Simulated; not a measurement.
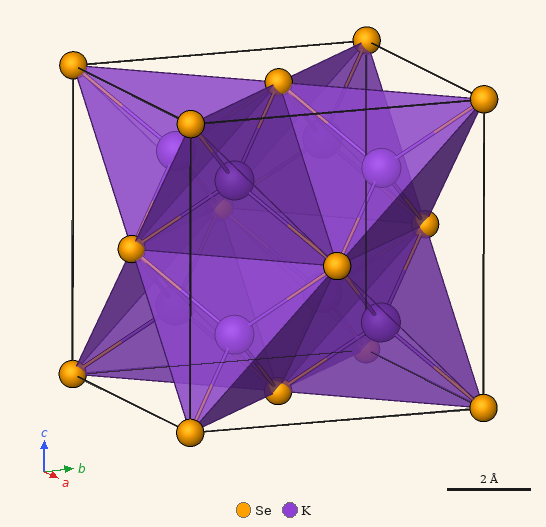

Crystal structure, polyhedral style, seen slightly off an axis. The outline marks the drawn cell (a repeat of the simulation cell).

K₂Se, a = 7.662 Å, b = 7.662 Å, c = 7.662 Å, α = 89.71°, β = 89.71°, γ = 89.71°. Strictly the space group is R-3m (No. 166, within 0.01 Å). It is a distorted form of a face-centred cubic structure, space group Fm-3m (No. 225) within 0.25 Å: antifluorite. Origin of the cell: a structure type filled with these elements by a generator (whether the compound takes this form wasn't checked). The cell was then strained or its atoms displaced on purpose. A calculation with the program used it as input.

This one geometry was computed with an electronic-structure code (DFT, plane waves, PAW) at three levels of theory: r2SCAN, HSE06 and PBE. It was relaxed with r2SCAN and then strained.

How does the band gap change with the level of theory?

PBE: a gap of 2.16 eV, indirect; r2SCAN: a gap of 2.56 eV, indirect; HSE06: a gap of 3.02 eV, indirect.

Collect the results in a table.

| level | cutoff (eV) | k-mesh of the run's cell | gap (eV) | pressure (GPa) |
| --- | --- | --- | --- | --- |
| r2SCAN | 500 | 6×6×6 | 2.56 | 0.1 |
| HSE06 | 420 | 4×4×4 | 3.02 | 0.3 |
| PBE | 420 | 6×6×6 | 2.16 | 0.6 |

Gaps are taken on the k-mesh, the band path or extra points of each run.

Wall time of the runs with 3 atoms in the input: PBE single point, 1.3 s; r2SCAN single point, 3.5 s; HSE06 single point, 29 s. They ran on 4 threads of Arm Neoverse V2. Launch command: `dft run input.yaml --threads 4 --pin off --max-ram 4608MiB --backend cpu --events-out ev --progress --plain --runs-dir out`. This isn't a like-for-like benchmark. The hosts were shared with other jobs. The program was a development build.
